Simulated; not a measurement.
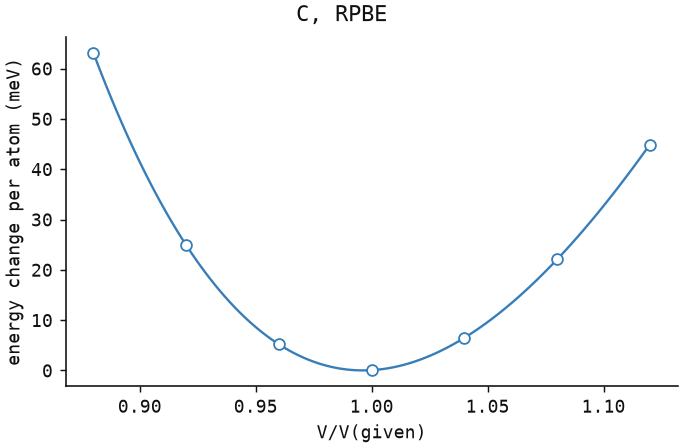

The figure shows the energy change per atom against V/V(given) for C, space group Im-3m (No. 229).

The given structure:
```yaml
crystal:
  lattice:
    - [-1.19521, 1.19521, 1.19521]
    - [1.19521, -1.19521, 1.19521]
    - [1.19521, 1.19521, -1.19521]
  atoms:
    - { symbol: C, position: [0.00000, 0.00000, 0.00000] }
```

Method: plane-wave DFT, scalar-relativistic PAW made under PBE with cores redone for the functional, no dispersion; the given relaxed cell is scaled uniformly, energy at zero smearing counts from the unscaled cell, pressure at the given Fermi-Dirac smearing is positive in compression. Level: RPBE, no spin polarisation.

wave cutoff 420 eV; smearing width 0.1 eV; k mesh 21×21×21.

V(given) is 6.83 Å³/atom.

This calculation gives: equilibrium volume 6.80 Å³/atom and bulk modulus 172 GPa.

Now the level changes from RPBE to PBEsol, each curve being scaled from that level's own relaxed cell. How do these quantities change?

The equilibrium volume falls from 6.80 to 6.42 Å³/atom (−5.6 %) and the bulk modulus rises from 172 to 215 GPa (+25 %).

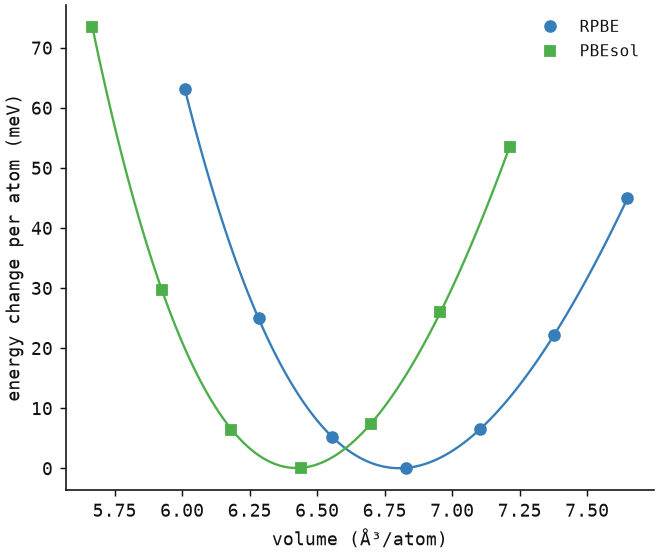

The two results together.

V0 and the bulk modulus come from third-order Birch–Murnaghan fits.

Wall times: RPBE equation of state (7 runs), 0.59 to 1.2 s each; PBEsol equation of state (7 runs), 0.69 to 0.96 s each. They ran on 2 threads (processor not recorded). Each time covers all that its run computed. The program was a development build.
